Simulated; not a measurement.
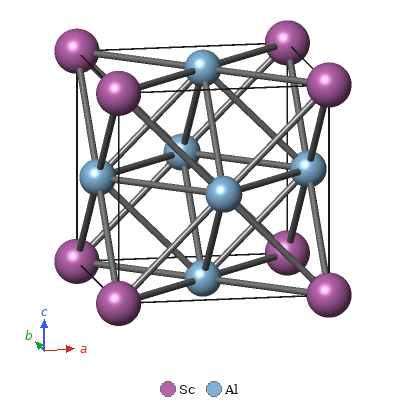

Crystal structure, ball-and-stick style, seen slightly off an axis. The box is the conventional unit cell; atoms on or close to its faces, edges and corners are drawn wherever they repeat. Cell: a = 4.11 Å, b = 4.11 Å, c = 4.11 Å, α = 90.00°, β = 90.00°, γ = 90.00°.

Source of the structure: a structure type filled with these elements by a generator (whether the compound takes this form wasn't checked). Earlier steps of the study may have refined or changed the cell and positions. The program was used for an electronic-structure calculation on it.

Explain the picture.

Answer. Formula: ScAl3. The lattice is primitive cubic and the space group Pm-3m (No. 221). The arrangement is known as Cu₃Au (L1₂) type. Cell content 1 Sc, 3 Al; Z = 1. Coordination numbers (contacts within bonding distance): Sc 12 and Al 12.

Level of theory and settings: unnamed code, DFT PBE, scalar-relativistic, plane waves, PAW, plane-wave cutoff 420 eV, a 12×12×12 grid in reciprocal space, Gaussian smearing of 0.1 eV, no spin polarisation.

What is the electronic character?

Answer. No gap: in this calculation bands cross the Fermi level.

Predict the Bader charges.

Answer. Sc +1.16 e; Al -0.39 e.

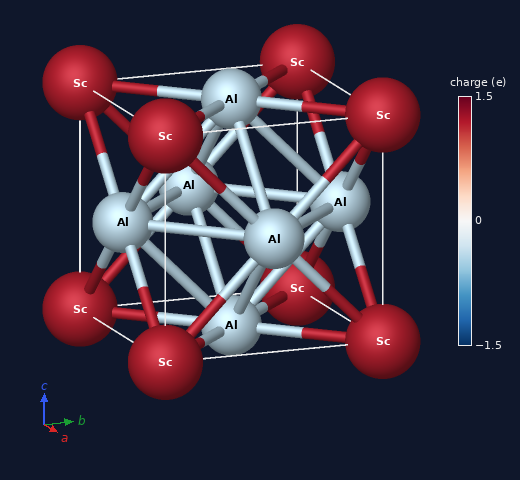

The atoms coloured by those charges. The run's cell of 4 atoms is drawn.

Can this geometry be taken as optimised?

Answer. Yes. All forces vanish to within 0.01 eV/Å. The pressure is 0.0 GPa, close to zero.

Timing: a run of the PBE single point behind this (4 atoms in its input) took 38 s (wall time) on one thread of Intel Xeon Platinum 8259CL (Skylake/Cascade Lake), with a peak memory of 0.46 GiB. The command was `dft run input.yaml --threads 1 --pin off --max-ram 2560MiB --backend cpu --events-out ev --progress --plain --runs-dir out`. The host was shared, so the time is rough. The program was a development build.
